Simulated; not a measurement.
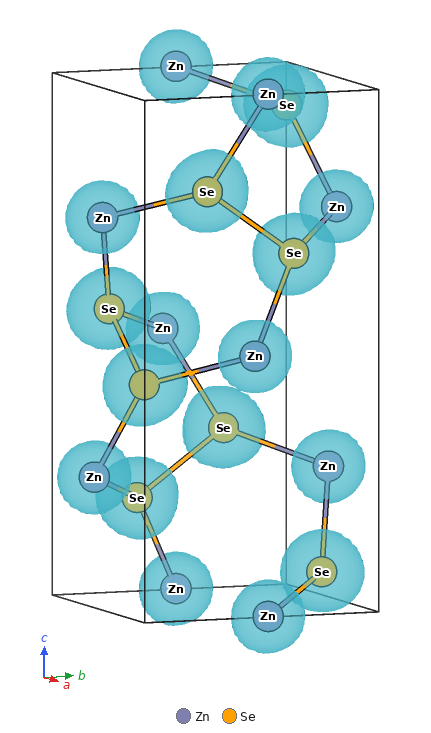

Figure. ZnSe₂. Isosurface of the valence electron density at 0.8 e/Å³ (cyan), seen slightly off an axis. Sticks mark near contacts.

Space group P4₁; a structure generated by program, which may or may not match a known phase; changed on purpose from its base cell (the structure that the rattled cell fell into).

Method: DFT PBE, scalar-relativistic, plane waves, PAW.

The density is the valence pseudo-density of a PAW calculation; it isn't the true density close to the nuclei.

```cif
data_structure
_symmetry_space_group_name_H-M 'P 1'
_symmetry_Int_Tables_number 1
_cell_length_a 5.2804
_cell_length_b 5.2804
_cell_length_c 11.0413
_cell_angle_alpha 90.000
_cell_angle_beta 90.000
_cell_angle_gamma 90.000
_cell_volume 307.86
loop_
_atom_site_label
_atom_site_type_symbol
_atom_site_fract_x
_atom_site_fract_y
_atom_site_fract_z
_atom_site_occupancy
Zn1 Zn 0.00550 0.46965 0.50090 1
Zn2 Zn 0.99450 0.53035 0.00090 1
Zn3 Zn 0.53035 0.00550 0.75090 1
Zn4 Zn 0.46965 0.99450 0.25090 1
Se1 Se 0.88128 0.31552 0.81245 1
Se2 Se 0.68588 0.12266 0.43653 1
Se3 Se 0.31552 0.11872 0.56245 1
Se4 Se 0.12266 0.31412 0.18653 1
Se5 Se 0.31412 0.87734 0.93653 1
Se6 Se 0.11872 0.68448 0.31245 1
Se7 Se 0.87734 0.68588 0.68653 1
Se8 Se 0.68448 0.88128 0.06245 1
```

**Which contacts does the surface bridge?**

At this value the density breaks into separate islands; it holds about 75 % of the electrons treated as valence. It bridges none of the near contacts. It is pinched off along the shortest Se–Se (2.40 Å), Zn–Se (2.44 Å) and Zn–Se (2.56 Å) contacts. On the grid the lowest density along these lines, outside the cores, is 0.62 e/Å³ (Se–Se, 2.40 Å), 0.44 e/Å³ (Zn–Se, 2.44 Å) and 0.35 e/Å³ (Zn–Se, 2.56 Å).

**Does the calculation make it a metal, or give it a gap?**

It is gapped, with a Kohn–Sham gap of 0.88 eV at the computed k-points (the band edges may lie off the mesh, which would make the gap smaller).

Cost: the PBE cell relaxation behind this (12 atoms in its input) took 3.6 min on one thread of Intel Xeon 6975P-C (Granite Rapids), with a peak memory of 1 GiB. The command was `dft run input.yaml --threads 1 --pin off --max-ram 2560MiB --backend cpu --events-out ev --progress --plain --runs-dir out`. The host was shared, so the time is rough. The program was a development build.
